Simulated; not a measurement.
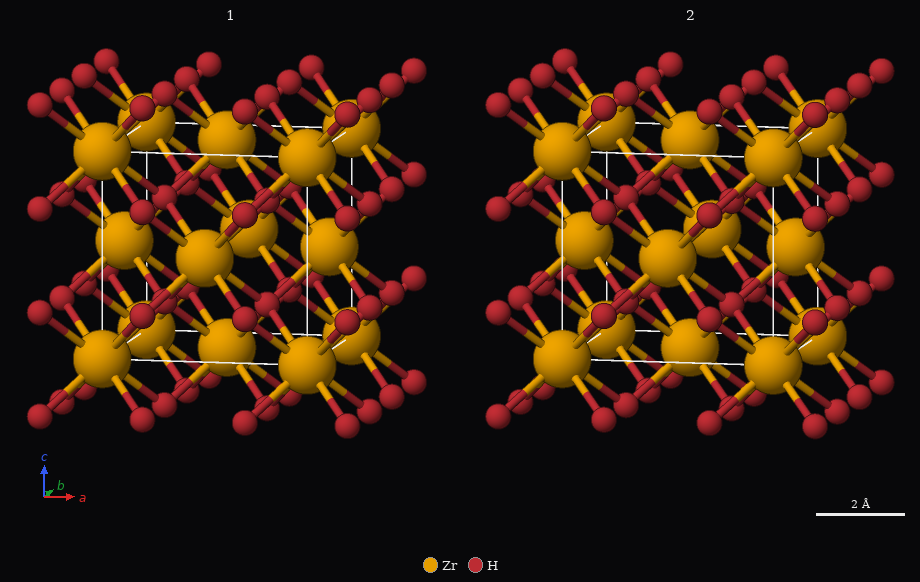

Two geometries of solid ZrH₂ (built on the fluorite type): one is the relaxed structure, the other was perturbed away from it. The picture is a ball-and-stick view of the conventional cell (4 times the calculation's cell), seen slightly off an axis. Lengths and directions refer to the drawn axes.

The calculation used an electronic-structure code, DFT PBE, scalar-relativistic, plane waves, PAW. Settings: plane-wave cutoff 420 eV; k-point mesh 12 × 12 × 12; occupations gaussian; smearing width 0.05 eV; no spin polarisation.

### Which one is perturbed?

Structure 2 is the perturbed one. The cell is strained by +3.0 % along a and none across it (volume +3.0 %), the atoms keeping their fractional coordinates. No relaxation follows. Near-neighbour distances before and after: H–Zr 2.082 → 2.103 Å. The space group (tolerance 0.01 Å) goes from Fm-3m (No. 225) to I4/mmm (No. 139). The energy rises by 2.1 meV per atom. Pressure: −0.1 GPa before, −3.9 GPa after. The principal stresses (compression positive) are −2.6 GPa along a and −4.5 GPa across it. All forces vanish by symmetry.

Of two timed runs behind this (PBE single point; inputs of 3 atoms), the shorter took 0.78 s of wall time and the longer 1.5 s, on 2 threads of Arm Neoverse V1. Launch command: `dft run input.yaml --threads 2 --pin off --max-ram 2662MiB --backend cpu --events-out ev --progress --plain --runs-dir out`. The hosts were shared with other jobs. The program was a development build.
